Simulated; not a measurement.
# Geometry relaxation of AlN

The run: geometry relaxation of AlN (4 atoms in the cell). Method and program: DFT PBE, scalar-relativistic, plane waves, PAW, no spin polarisation.

The structure was made by a generator, so it may or may not be a known phase. Figures and captions count atoms from 1; the log counts them from 0 in places.

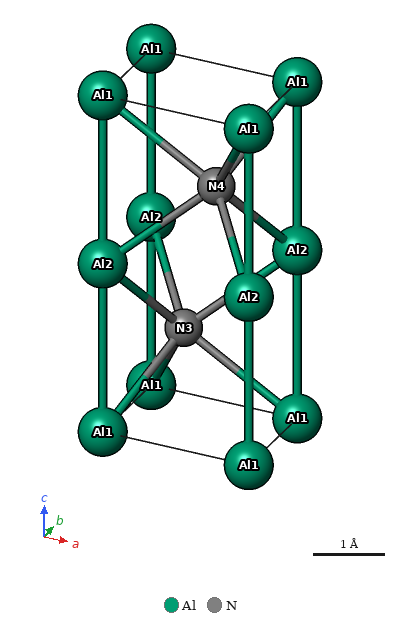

*The input geometry (ball-and-stick view of the cell of the calculation, seen slightly off an axis; atoms are numbered from 1 in the order of the input).*

### Input
```yaml
crystal:
  lattice:
    - [2.8557847087, 0.0, 0.0]
    - [-1.4278923543, 2.4731821054, 0.0]
    - [0.0, 0.0, 4.8826748182]
  atoms:
    - { symbol: Al, position: [0.0, 0.0, 0.0] }
    - { symbol: Al, position: [0.0, 0.0, 0.5] }
    - { symbol: "N", position: [0.3333333333, 0.6666666667, 0.25] }
    - { symbol: "N", position: [0.6666666667, 0.3333333333, 0.75] }
basis:
  ecutwfc: 420
kpoints:
  mp_grid: { grid: [12, 12, 6] }
hamiltonian:
  xc: pbe
scf:
  occupations: { method: gaussian, width: 0.02 }
output:
  forces: true
  stress: true
  eigenvalues: true
  write_density: true
  write_potential: true
  elf: true
  volumetric_format: npy
relax:
  adjacent_minimum: "off"
  f_tol: 0.01
  max_steps: 80
  cell: { stress_tol: 0.05 }
```

Launched with:
```bash
dft run input.yaml --threads 1 --pin off --max-ram 2048MiB --backend cpu --events-out ev --progress --plain --runs-dir out
```

### The program's output
```
Engine: dft, aarch64-unknown-linux-gnu
Pseudopotentials: kind: paw
Pseudopotential: Al, paw, valence charge 3, recommended cutoff 420 eV (normal), Al.paw
Pseudopotential: N, paw, valence charge 5, recommended cutoff 420 eV (normal), N.paw
Functional definition: PBE
  parameter kappa = 0.804
  parameter beta = 0.06672455060314922
  exchange = pbe_x(kappa = kappa, mu = beta*pi^2/3)
  correlation = pbe_c(beta = beta)
Crystal: 4 atoms, lattice volume = 34.486 Å³
Basis set: ecut = 420 eV, 677 PW (Γ), exchange–correlation on 40×40×72 points (8 copies of the dense FFT grid, shifted against one another)
Bands: 12, of which v1, the nominal top of the filled ones, is band 8 counted from 1 (7 counted from 0)
Symmetry: 24 space group operations
Space group: P63/mmc (ITA 194), of the structure as read, at distance tolerance 3.3e-5 Å
k-points: 76 of 864
Non-local potential: Al, projectors of the file, l = 0: 2, l = 1: 2, l = 2: 1
Non-local potential: N, projectors of the file, l = 0: 2, l = 1: 2, l = 2: 1
PAW form: soft (Blöchl's): semilocal exchange-correlation on the pseudo side does not see the compensation charge
PAW one-centre angular grid: Al, 110 points (default); XC on 64 Gauss nodes
PAW one-centre angular grid: N, 110 points (default); XC on 64 Gauss nodes
Initial density: superposition of atomic densities (neutral atoms: chi_scale 0, normalization atom), corrected by the library's trained network
Initial wavefunctions: pseudopotential atomic-orbital guess
Functional: x = pbe(κ = 0.804, μ = 0.2195149727645171), c = pbe(β = 0.06672455060314922)
SCF iter   1: F=—  HF=-1847.197203 eV  |F-HF|=—  |Δ(HF+E_count)|=         —  Δρ=3.54e-3  dr2=3.57e-3  ethr=1.77e-3  ⟨swp⟩=6.3  Hψ=6276  notcnv=0
preconditioner: auto → none  [insulator: Δε(μ)=4.704 eV  Ē_g=14.068 eV  σ=0.020 eV  W_gap=1.00  n_scr=2 (ndim 8)  ℏωp=25.3 eV  f_vac=0.000  D(μ)=0.00/eV (n_scr^D=0)  ε∞_Penn≈4.2]
SCF iter   2: F=—  HF=-1847.196475 eV  |F-HF|=—  |Δ(HF+E_count)|=   7.28e-4  Δρ=1.60e-3  dr2=4.75e-4  ethr=2.23e-5  ⟨swp⟩=2.6  Hψ=2338  notcnv=0
SCF iter   3: F=—  HF=-1847.196428 eV  |F-HF|=—  |Δ(HF+E_count)|=   4.72e-5  Δρ=6.47e-4  dr2=4.53e-5  ethr=2.97e-6  ⟨swp⟩=2.1  Hψ=1370  notcnv=0
SCF iter   4: F=—  HF=-1847.196489 eV  |F-HF|=—  |Δ(HF+E_count)|=   6.11e-5  Δρ=7.66e-5  dr2=5.34e-7  ethr=2.83e-7  ⟨swp⟩=2.1  Hψ=1527  notcnv=0
iter 5 did not close the SCF: its close was put off for the readings that it lacked (scf_convergence_deferred on its scf_iter line)
SCF iter   5: F=-1847.196490 eV  HF=-1847.196490 eV  |F-HF|=4.62e-9  |Δ(HF+E_count)|=   1.06e-6  Δρ=4.29e-6  dr2=1.85e-9  ethr=3.34e-9  ⟨swp⟩=2.9  Hψ=1624  notcnv=0
SCF iter   6: F=-1847.196490 eV  HF=-1847.196490 eV  |F-HF|=1.77e-11  |Δ(HF+E_count)|=   5.00e-9  Δρ=4.96e-7  dr2=2.38e-11  ethr=1.16e-11  ⟨swp⟩=4.4  Hψ=4486  notcnv=0
SCF 1 converged in 6 iterations: F = -1847.196490 eV  dr2 = 2.38e-11
  greatest PAW one-centre occupation: 0.783 electrons in one spin orbital (limit 2), on the N atom at site 3 (counted from 0), in its partial waves of l = 0
relax step   1: F+E_penalty+E_count = -1847.19648969 eV  Δ(F+E_penalty+E_count) = +0.000e0 eV  max|allowed force component| = 8.327e-17 eV/Å  Δτ_max = 0.0000 Å  P = +0.006 GPa  Ω = 34.486 Å³  (6 SCF iters, accepted)
Crystal: 4 atoms, lattice volume = 34.485 Å³
Initial density: handed on by an earlier stage of this run
Initial wavefunctions: those handed on with the density
iter 1 solved again at ethr=4.42e-10 eV; its pass at ethr=3.10e-3 eV (dr2=7.08e-8 eV) is discarded
SCF iter   1: F=—  HF=-1847.196477 eV  |F-HF|=—  |Δ(HF+E_count)|=         —  Δρ=2.50e-5  dr2=9.00e-8  ethr=4.42e-10  ⟨swp⟩=2.1  Hψ=6022  notcnv=0
preconditioner: auto → none  [insulator: Δε(μ)=4.742 eV  Ē_g=14.088 eV  σ=0.020 eV  W_gap=1.00  n_scr=2 (ndim 8)  ℏωp=25.3 eV  f_vac=0.000  D(μ)=0.00/eV (n_scr^D=0)  ε∞_Penn≈4.2]
SCF iter   2: F=—  HF=-1847.196493 eV  |F-HF|=—  |Δ(HF+E_count)|=   1.56e-5  Δρ=1.05e-5  dr2=1.46e-8  ethr=4.42e-10  ⟨swp⟩=2.0  Hψ=1520  notcnv=0
SCF iter   3: F=-1847.196493 eV  HF=-1847.196493 eV  |F-HF|=1.24e-9  |Δ(HF+E_count)|=   2.01e-9  Δρ=3.82e-6  dr2=2.57e-9  ethr=8.48e-11  ⟨swp⟩=6.4  Hψ=4276  notcnv=0
SCF 2 converged in 3 iterations: F = -1847.196493 eV  dr2 = 2.57e-9
relax step   2: F+E_penalty+E_count = -1847.19649293 eV  Δ(F+E_penalty+E_count) = -3.238e-6 eV  max|allowed force component| = 1.804e-16 eV/Å  Δτ_max = 0.0000 Å  P = +0.007 GPa  Ω = 34.485 Å³  energy of the carried Pulay correction = +2.614e-6 eV  (3 SCF iters, dr2 threshold 1.36e-8 eV, accepted)
Initial wavefunctions: pseudopotential atomic-orbital guess (no wavefunctions were taken with the density)
iter 1 solved again at ethr=6.40e-9 eV; its pass at ethr=3.10e-3 eV (dr2=1.02e-6 eV) is discarded
SCF iter   1: F=—  HF=-1847.196469 eV  |F-HF|=—  |Δ(HF+E_count)|=         —  Δρ=4.93e-6  dr2=3.69e-9  ethr=6.40e-9  ⟨swp⟩=3.2  Hψ=9037  notcnv=0
preconditioner: auto → none  [insulator: Δε(μ)=4.741 eV  Ē_g=14.088 eV  σ=0.020 eV  W_gap=1.00  n_scr=2 (ndim 8)  ℏωp=25.3 eV  f_vac=0.000  D(μ)=0.00/eV (n_scr^D=0)  ε∞_Penn≈4.2]
SCF iter   2: F=—  HF=-1847.196485 eV  |F-HF|=—  |Δ(HF+E_count)|=   1.56e-5  Δρ=1.86e-6  dr2=6.99e-10  ethr=2.31e-11  ⟨swp⟩=2.3  Hψ=1576  notcnv=0
SCF iter   3: F=—  HF=-1847.196485 eV  |F-HF|=—  |Δ(HF+E_count)|=  7.46e-11  Δρ=1.09e-6  dr2=2.02e-10  ethr=4.37e-12  ⟨swp⟩=1.6  Hψ=1122  notcnv=0
SCF iter   4: F=—  HF=-1847.196485 eV  |F-HF|=—  |Δ(HF+E_count)|=  1.18e-10  Δρ=4.54e-7  dr2=6.07e-11  ethr=1.26e-12  ⟨swp⟩=2.0  Hψ=1462  notcnv=0
SCF iter   5: F=-1847.196485 eV  HF=-1847.196485 eV  |F-HF|=9.09e-13  |Δ(HF+E_count)|=  1.80e-11  Δρ=7.04e-8  dr2=1.02e-12  ethr=1.00e-12  ⟨swp⟩=5.4  Hψ=3931  notcnv=0
SCF 3 converged in 5 iterations: F = -1847.196485 eV  dr2 = 1.02e-12
relax step   3: F+E_penalty+E_count = -1847.19648484 eV  Δ(F+E_penalty+E_count) = +8.086e-6 eV  max|allowed force component| = 1.712e-16 eV/Å  Δτ_max = 0.0000 Å  P = +0.007 GPa  Ω = 34.485 Å³  stress off target by 2.73e-2 GPa  SCF on the basis re-selected at this cell (its energy is not comparable with the rows above)  (5 SCF iters)
```

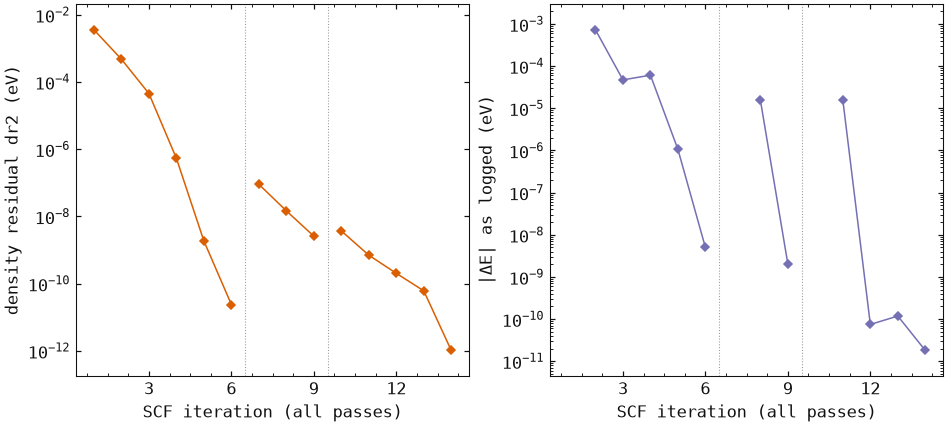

*Convergence of the self-consistent field: density residual dr2 and size of the energy change against the SCF iteration. The dotted lines part the SCF passes of the relaxation: geometry steps, rejected trials and re-solves on a re-selected basis.*

The passes take 6, 3 and 5 iterations.

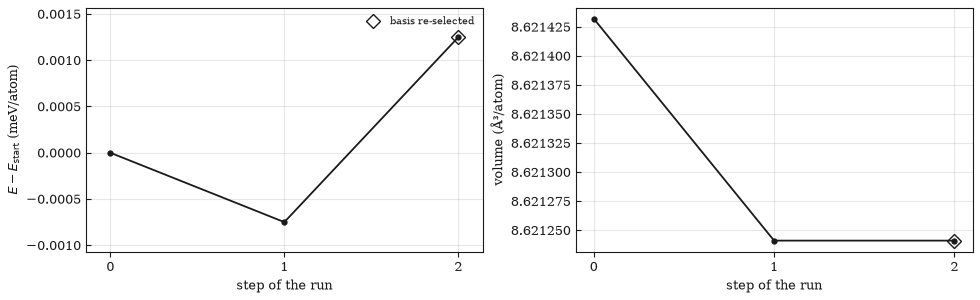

*Progress of the relaxation, step by step (the first geometry is step 0 here and step 1 in the log).*

No atom moves by more than 0.005 Å. The cell stays as it was. The space group stays P6_3/mmc (No. 194). Over 1 geometry step the energy falls by next to nothing (0.0 meV per atom). All forces vanish by symmetry, so only the cell relaxes. Pressure: 0.01 GPa at the start and 0.01 GPa at the end. A last SCF at the same geometry on a re-selected plane-wave basis shifts the energy by +0.0 meV per atom. (Atoms are counted from 1 in the order of the input.)

```
basis re-selected at this cell: Δ(F+E_penalty+E_count) = +8.086e-6 eV, ΔP = +0.000 GPa vs the last step (what re-selecting the basis moved, of the pressure what is left beyond the Pulay correction that the steps carried, after the strain that the cell walked since its last selection, with what the two solves' SCF thresholds leave and, on support functions, any second-order correction that the steps lacked; it is no measure of the basis error at this ecutwfc). This SCF's stress stands 2.73e-2 GPa from its target on what of the cell is left free (relax.cell.stress_tol is 5.00e-2 GPa) and its largest allowed force component is 1.71e-16 eV/Å (relax.f_tol is 1.00e-2 eV/Å): within both
SCF converged after 5 iterations
Free energy (F): -1847.196485 eV
Harris-Foulkes:  -1847.196485 eV  (|F-HF|=9.09e-13)
Internal energy: -1847.196485 eV  (E = F + TS)
E sigma→0 (E₀):  -1847.196485 eV
Fermi energy:    13.072455 eV
--- Per-component energies (eV) ---
  E_band       = 69.384952
  E_kinetic    = 322.163663
  E_local      = -347.445680  (includes V_loc(G=0)·N_el)
  E_nonlocal   = 108.529771
  E_hartree    = 125.051172
  E_xc         = -205.346998
  E_vxc        = -218.422127  (∫ρ·V_xc dr)
  E_paw        = -1189.341840  (= ΣΔE_a)
  E_vpaw       = -45.543210  (= ΣTr[D̂ρ^β])
  E_aug_tail   = 0.000193  (compensation charges beyond the density's cutoff)
  E_ewald      = -660.806765
  E_smearing   = -0.000000  (= −TS)
  E_closure    = 0.000000  (closes the sum)
  Σ components = -1847.196485   (vs F -1847.196485, Δ=0.00e0)
--- Forces (eV/Å), atoms counted from 1 ---
  atom   1  Al     0.00000000    -0.00000000     0.00000000
  atom   2  Al     0.00000000    -0.00000000     0.00000000
  atom   3  N      0.00000000     0.00000000     0.00000000
  atom   4  N     -0.00000000    -0.00000000    -0.00000000
  max |Σ_I F_I| component: 1.11e-16 eV/Å
--- Stress (GPa, compression-positive) ---
        0.023570      -0.000000       0.000000
        0.000000       0.023570       0.000000
        0.000000       0.000000      -0.027251
  P = ⅓ Tr σ = 0.0066 GPa (0.066 kbar)
--- Band table (eV; the first three rows and the last of 76) ---
  k-point 0: bands = ["-6.5807", "-3.7527", "2.2613", "9.8816", "9.8816", "10.1482", "10.7018", "10.7018", "15.5205", "16.9067", "19.5822", "22.8136"]
  k-point 1: bands = ["-6.4535", "-4.0696", "2.7935", "9.3788", "9.9340", "9.9340", "10.6447", "10.6447", "16.0173", "16.9569", "19.6968", "22.5240"]
  k-point 2: bands = ["-6.0808", "-4.7651", "4.1228", "7.7185", "10.0794", "10.0794", "10.4899", "10.4899", "16.7709", "17.0663", "20.1209", "21.7993"]
  k-point 75: bands = ["-2.6495", "-2.6495", "4.5682", "4.5682", "4.6386", "4.6386", "9.1329", "9.1329", "17.1114", "17.1114", "19.3837", "19.3837"]
--- Relaxed structure (2 steps of the walk, 2 accepted, 1 SCFs on fresh bases) ---
  F+E_penalty+E_count = -1847.19648484 eV   max|allowed force component| = 1.712e-16 eV/Å   (the final SCF, on the basis selected at the relaxed cell)
  cell:  # Å, volume = 34.4850 Å³
    - [2.8555865853863343, -2.8865620821732337e-11, 0.0]
    - [-1.4277932926681687, 2.473010525665059, 0.0]
    - [0.0, 0.0, 4.883243031588478]
  atoms:
    - { symbol: Al, position: [-3.0276482816796446e-35, -1.3485740890124046e-35, 0.0] }
    - { symbol: Al, position: [-2.7763408949524056e-35, -1.2674568505747605e-35, 0.5000000000000001] }
    - { symbol: N, position: [0.33333333333333337, 0.6666666666666667, 0.25000000000000006] }
    - { symbol: N, position: [0.6666666666666667, 0.33333333333333337, 0.75] }
```

### Trajectory as extended XYZ (Å, eV, eV/Å), 3 frames, from step=1 to step=3
```
4
Lattice="2.8558 0.0000 0.0000 -1.4279 2.4732 0.0000 0.0000 0.0000 4.8827" Properties=species:S:1:pos:R:3:forces:R:3 step=1 energy=-1847.19649 pressure_GPa=0.01
Al    0.0000    0.0000    0.0000    0.0000   0.0000   0.0000
Al    0.0000    0.0000    2.4413    0.0000   0.0000   0.0000
N     0.0000    1.6488    1.2207    0.0000   0.0000   0.0000
N     1.4279    0.8244    3.6620    0.0000   0.0000   0.0000
4
Lattice="2.8556 0.0000 0.0000 -1.4278 2.4730 0.0000 0.0000 0.0000 4.8832" Properties=species:S:1:pos:R:3:forces:R:3 step=2 energy=-1847.19649 pressure_GPa=0.01
Al    0.0000    0.0000    0.0000    0.0000   0.0000   0.0000
Al    0.0000    0.0000    2.4416    0.0000   0.0000   0.0000
N     0.0000    1.6487    1.2208    0.0000   0.0000   0.0000
N     1.4278    0.8243    3.6624    0.0000   0.0000   0.0000
4
Lattice="2.8556 0.0000 0.0000 -1.4278 2.4730 0.0000 0.0000 0.0000 4.8832" Properties=species:S:1:pos:R:3:forces:R:3 step=3 energy=-1847.19648 pressure_GPa=0.01
Al    0.0000    0.0000    0.0000    0.0000   0.0000   0.0000
Al    0.0000    0.0000    2.4416    0.0000   0.0000   0.0000
N     0.0000    1.6487    1.2208    0.0000   0.0000   0.0000
N     1.4278    0.8243    3.6624    0.0000   0.0000   0.0000
```

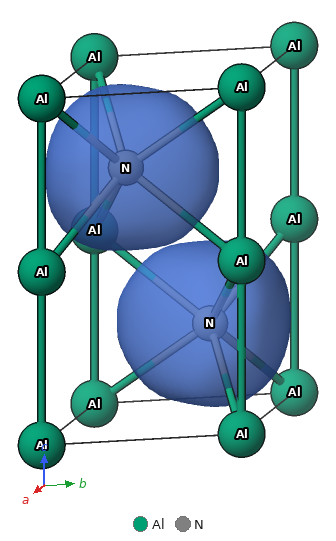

*Isosurface of the valence pseudo-density at 0.3 e/Å³ (blue), seen slightly off an axis. Sticks mark near contacts. The outline is the cell set on symmetry axes.*

At this value the density breaks into separate islands; it holds about 75 % of the electrons treated as valence. It is pinched off along the Al–Al (2.44 Å) contacts. On the grid the lowest density along these lines, outside the cores, is 0.41 e/Å³ (Al–N, 2.05 Å) and 0.23 e/Å³ (Al–Al, 2.44 Å). The fields are those of the smooth PAW valence density.

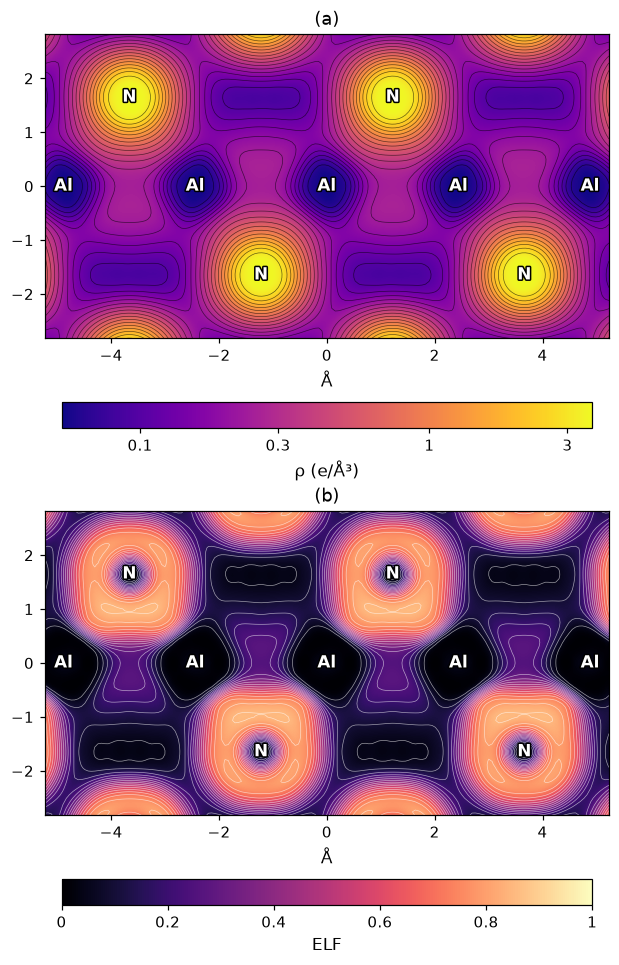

*(a) valence electron density; (b) electron localisation function on the (110) plane of the conventional cell.*

The plane passes through Al and N nuclei. Al–N (2.05 Å): ρ is about 0.51 e/Å³ halfway; the ELF is about 0.80 at the midpoint. Al–Al (2.44 Å): ρ is about 0.25 e/Å³ halfway; the ELF is about 0.25 at the midpoint. Away from the nuclei the density in this plane falls to 0.09 e/Å³ at its lowest.

### Results in brief

| quantity | value |
| --- | --- |
| outcome | converged |
| space group (tolerance 0.01 Å) | P6₃/mmc (194) |
| electrons treated | 16 |
| free energy | −1847.1965 eV |
| Fermi energy | 13.072 eV |
| gap on the k-point mesh | 4.74 eV |
| pressure | 0.01 GPa |
| final volume | 34.48 Å³ |
| largest force (length of the vector) at the end | under 0.001 eV/Å |
| final cell | a = 2.856 Å, b = 2.856 Å, c = 4.883 Å, α = 90.00°, β = 90.00°, γ = 120.00° |
| hardware | 1 thread of Arm Neoverse V2, 24 GiB of memory available, shared host |
| wall time | 5.5 s |
| peak memory | 0.31 GiB |
